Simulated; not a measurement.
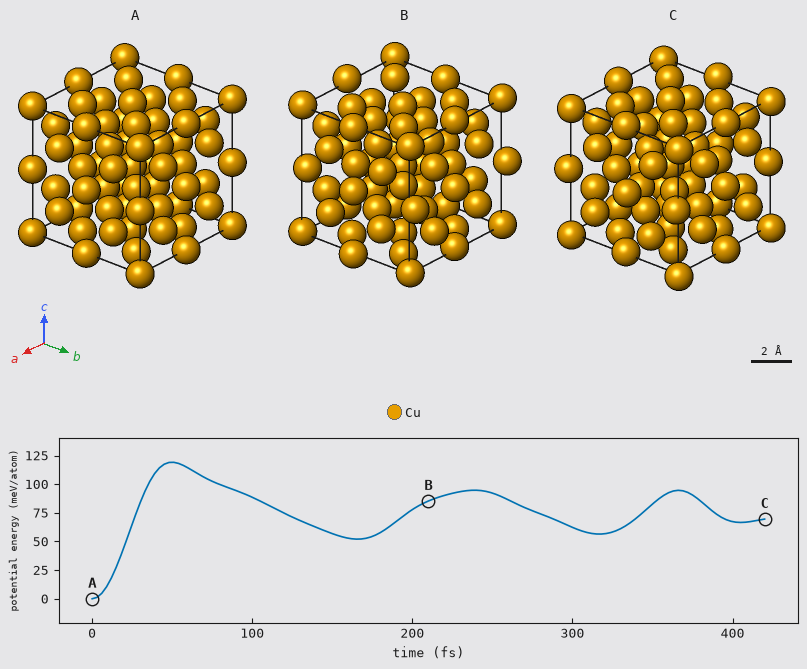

Molecular dynamics of a 32-atom cell of Cu, 420 fs long. Frames (A at 0 fs, B at 210 fs, C at 420 fs) and the history of the run. Style: spheres-only. Shown: the simulation cell, from a free direction.

Method: DFT PBE, scalar-relativistic, plane waves, PAW. Settings: plane-wave cutoff 420 eV; k-point mesh 2 × 2 × 2; Fermi-Dirac smearing 0.1 eV; constant energy (NVE); velocities drawn for 1200 K; time step 3 fs.

> What do the frames and curves show?

Over the second half the temperature averages 582 K (spread ±100 K). The first frame carries almost no forces, so kinetic energy first flows into potential energy: the temperature drops from 1200 to 251 K within 51 fs, and without a thermostat its mean stays below the start. The potential energy in the second half lies on average 77.5 meV per atom above the first frame. In the second half of the run the atoms are, in the root-mean-square, this far from where they began (common drift taken out): Cu 0.18 Å. That is small against the typical shortest distance between atoms in the first frame, about 2.6 Å: the atoms vibrate about their sites and the arrangement holds.

Limits of the set-up: the k-point mesh may be coarse for a cell with partly filled bands.

The run took roughly 5 core-hours on a shared host.
